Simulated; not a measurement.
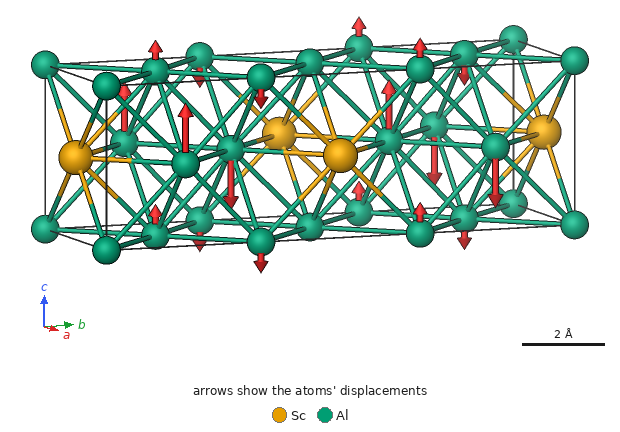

The lowest optical mode of solid ScAl5 (a generated structure), space group Cmmm (No. 65), at the zone centre. Displacements are drawn as red arrows; their common scale and sign are arbitrary. The picture is a ball-and-stick view of the conventional cell (2 times the calculation's cell), seen slightly off an axis. Lengths and directions refer to the drawn axes.

Level of theory: DFT PBE, scalar-relativistic, plane waves, PAW. (plane-wave cutoff 420 eV; k-point mesh 10 × 10 × 10; occupations fermi dirac; smearing width 0.15 eV; no spin polarisation)

The frequencies depend somewhat on the k-mesh and the smearing.

**Is the structure stable against all modes at this point?**

Yes: this softest mode has a real frequency, and so have all others here. That speaks for this wave vector alone: the rest of the zone isn't judged here. This is the B₃g mode at 169 cm⁻¹, the lowest optical level, Raman-active by symmetry. The Sc and Al (2a) atoms stay at rest; all motion is along c; atoms of one kind move against one another, with no net shift of any sublattice.

The PBE phonon run behind this took 11 min of wall time on one thread of AMD EPYC (Zen 3), with a peak memory of 1.6 GiB. Command: `dft run input.yaml --threads 1 --pin off --max-ram 2560MiB --backend cpu --events-out ev --progress --plain --runs-dir out`. The host was shared, and the program was a development build.
